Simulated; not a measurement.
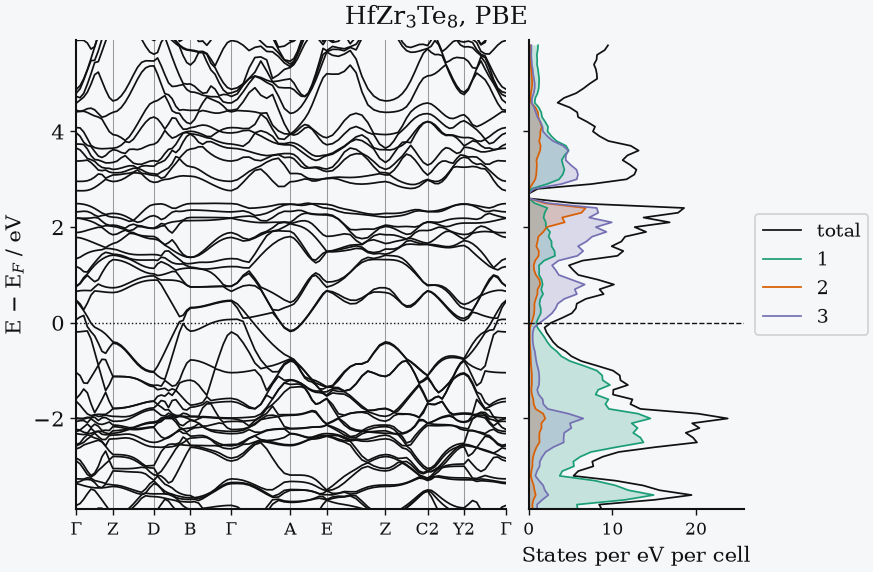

Band structure and density of states. Energies are counted from the Fermi level. The path runs straight from each named point to the next. The partial curves are projected on Löwdin-orthogonalised atomic shells.

System: HfZr$_{3}$Te$_{8}$, space group P2/m, 12 atoms in the cell; a = 6.89 Å, b = 7.94 Å, c = 7.08 Å, α = 90.00°, β = 90.01°, γ = 90.00°.

DFT PBE, scalar-relativistic, plane waves, PAW, no spin polarisation, 6×6×6 k mesh.

### Assign each number in the legend. The candidates: Hf 5d, Te 5p, Zr 4d.

1 is Te 5p; 2 is Hf 5d; 3 is Zr 4d.

### Metal, semiconductor or insulator?

A metal: 4 bands cross the Fermi level along this path.

The structure is an invented one, so it need not be a known or stable phase. Spin-orbit coupling is left out, which matters for Hf.

Time and hardware: the PBE single point behind this (12 atoms in its input) took 6.5 min (wall time) on 4 threads of Intel Xeon at 2.5 GHz (Skylake/Cascade Lake), with a peak memory of 5 GiB. The host was shared with other jobs. The program was a development build.
